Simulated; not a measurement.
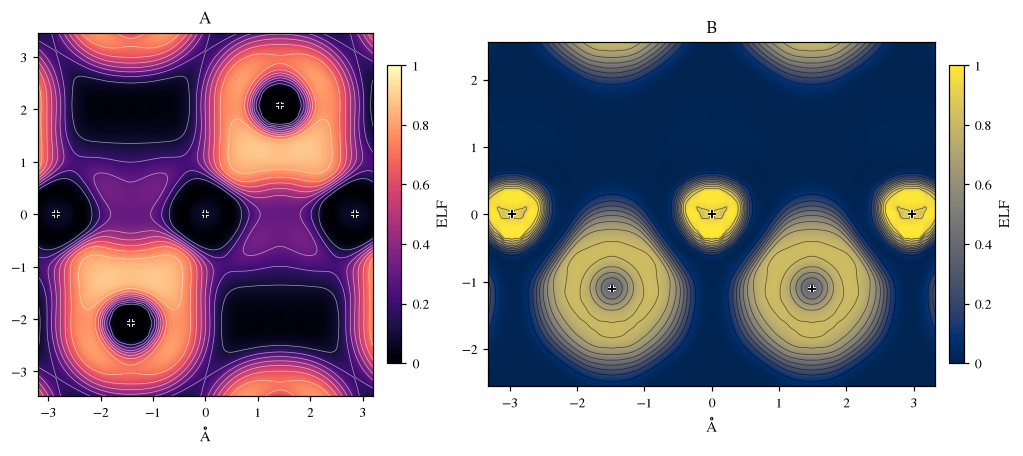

The electron localisation function of 2 systems, each on a plane through atoms (crosses mark nuclei in the plane).

These are results of DFT, r2SCAN, plane waves, PAW, not measurements.

System 1: LiF, the (100) plane of the conventional cell. Space group I-4m2; started from the zincblende prototype, which need not be the ambient phase; changed on purpose from its base cell (epitaxial xy strain -2.0%).

System 2: AlP, the (110) plane of the conventional cell. Space group P6₃/mmc; started from the NiAs prototype, which need not be the ambient phase.

```xyz
4
Lattice="3.5986 0.0000 0.0000 -1.7993 3.1165 0.0000 0.0000 0.0000 5.7012" Properties=species:S:1:pos:R:3 pbc="T T T"
Al    0.0000    0.0000    0.0000
Al    0.0000    0.0000    2.8506
P     0.0000    2.0777    1.4253
P     1.7993    1.0388    4.2759
```

Question: Which map belongs to which system?

Answer: Panel A is system 2, AlP: the plane holds Al and P. Al–P (2.52 Å): the ELF peaks at about 0.90 between the atoms. Panel B is system 1, LiF: the plane holds Li and F. Li–F (1.85 Å): the ELF peaks at about 0.80 in the valence shell of F, 0.6 Å from its nucleus, and falls to about 0 next to Li (a largely ionic contact).

Wall times: r2SCAN single point (2 atoms), 3 s on 4 threads; r2SCAN relaxation (4 atoms), 28 s on 2 threads. The processor wasn't recorded. Launch command of the longer: `dft run input.yaml --threads 2 --pin off --max-ram 2211MiB --backend cpu --events-out ev --progress --plain --runs-dir out`. Each time covers all that its run computed. The program was a development build.
